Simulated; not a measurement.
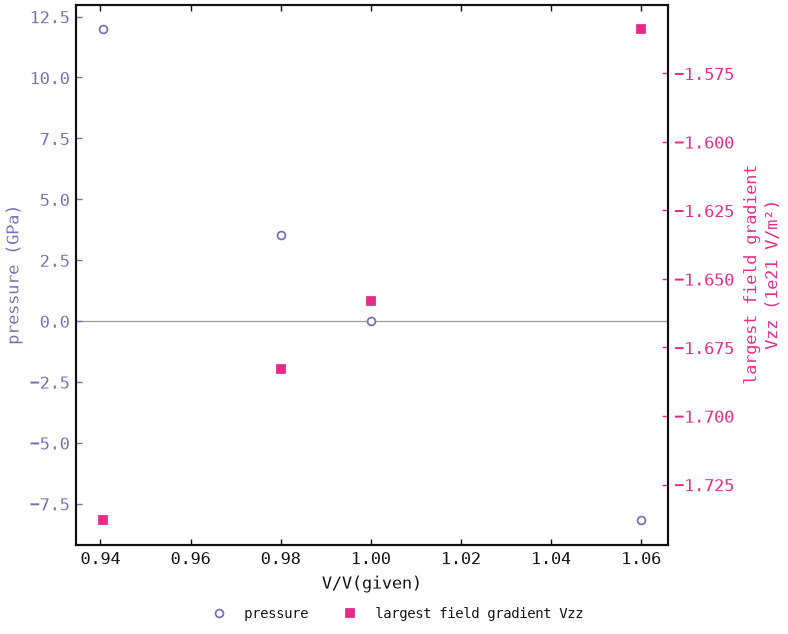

The figure shows the pressure and largest field gradient Vzz against V/V(given) for Pd, space group P6_3/mmc (No. 194).

Cell as given: a = 2.774 Å, b = 2.774 Å, c = 4.626 Å, α = 90.00°, β = 90.00°, γ = 120.00°; 2 atoms.

Calculation: periodic Kohn-Sham DFT of a crystal at fixed atoms, scaled to the stated factor times the given cell; pressure positive in compression. Level: PBE.

```tsv
setting	value
method	frozen-core PAW
relativity	scalar
k mesh	15×15×8
occupations	Fermi–Dirac
smearing width	0.08 eV
wave cutoff	420 eV
PAW set	soft_2
```

V(given) is 15.42 Å³/atom.

The point at V/V(given) 1.020 is left out of the plot. What does the calculation give there?

```tsv
V/V(given)	pressure (GPa)	largest field gradient Vzz (1e21 V/m²)
1.020	-3.1	-1.619
```

Note: field gradient without spin-orbit coupling on heavy atoms; no gap: field gradients move with the k mesh; the atomic fractions, and in a volume scan the shape, are frozen while scaling, which makes layered, chain and framework solids too stiff.

Time and hardware: 5 timed runs behind this (inputs of 2 atoms) took 3.8 to 11 s of wall time each (median 4 s), on one thread (processor not recorded). The program was a development build.
